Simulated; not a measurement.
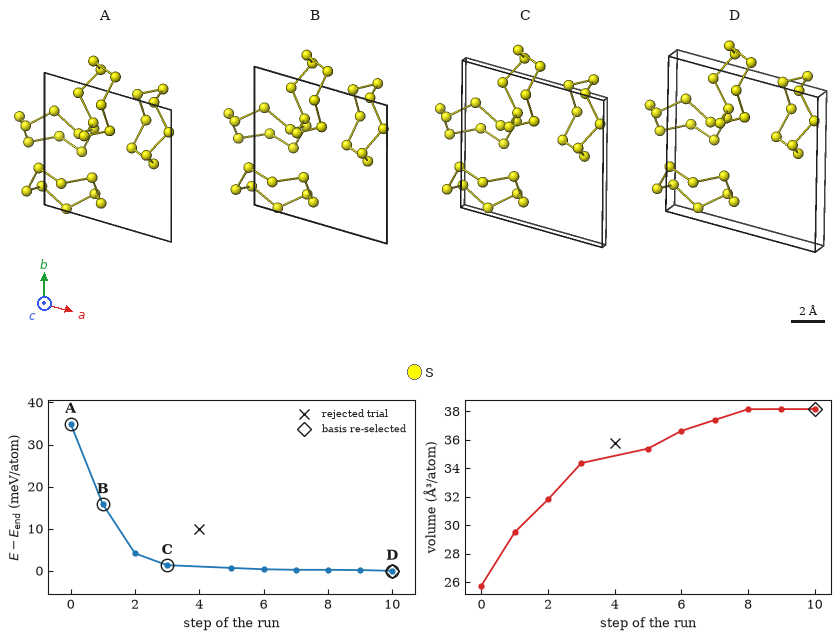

Frames of a relaxation of solid S (built on the alpha type) (coarse preliminary run), marked on the history of the run. Style: ball-and-stick. Shown: the reduced cell, along the c axis. Lengths and directions refer to the drawn axes.

Method: DFT PBE, scalar-relativistic, plane waves, PAW. Set-up: plane-wave cutoff 600 eV; k-point mesh 4 × 4 × 4; occupations gaussian; smearing width 0.05 eV; no spin polarisation; cell and atoms relaxed; force threshold 0.03 eV/Å; at most 60 steps.

### Describe the path.

The largest moves relative to the cell, 0.38 Å, are those of S atoms. The volume changes by +48.1 %, with a = b 8.292 → 9.745 Å (+17.5 %), c 13.314 → 14.476 Å (+8.7 %), α 104.4° → 106.3°, β 104.4° → 106.3°, γ 101.8° → 99.6°. Among the contacts that change: S–S 2.039 → 2.068 Å, S–S 2.058 → 2.070 Å. The space group stays Fddd (No. 70). After 8 accepted moves (10 points after the start) the energy has fallen by 34.9 meV per atom. Largest force component: 0.28 eV/Å at the start, 0.011 eV/Å at the end. The pressure goes from 2.83 to −0.02 GPa. The line search rejected the trial step at point 4 of the run, counted from 0. At 1 point the geometry stayed and the basis and grid were re-selected for the new cell (energy shift of 0.2 meV per atom at most each time). The run took 2.2 min on 16 threads of Intel(R) Xeon(R) 6975P-C (Granite Rapids), with other jobs on the host, peak memory 20 GiB. Energy changes below include the shifts from bases selected anew. From step 0 to 1: S atoms move most (0.08 Å), volume +14.6 %, energy −19.1 meV per atom. From step 1 to 3: S atoms move most (0.20 Å), volume +16.5 %, energy −14.5 meV per atom. From step 3 to 10: S atoms move most (0.14 Å), volume +11.0 %, energy −1.3 meV per atom.
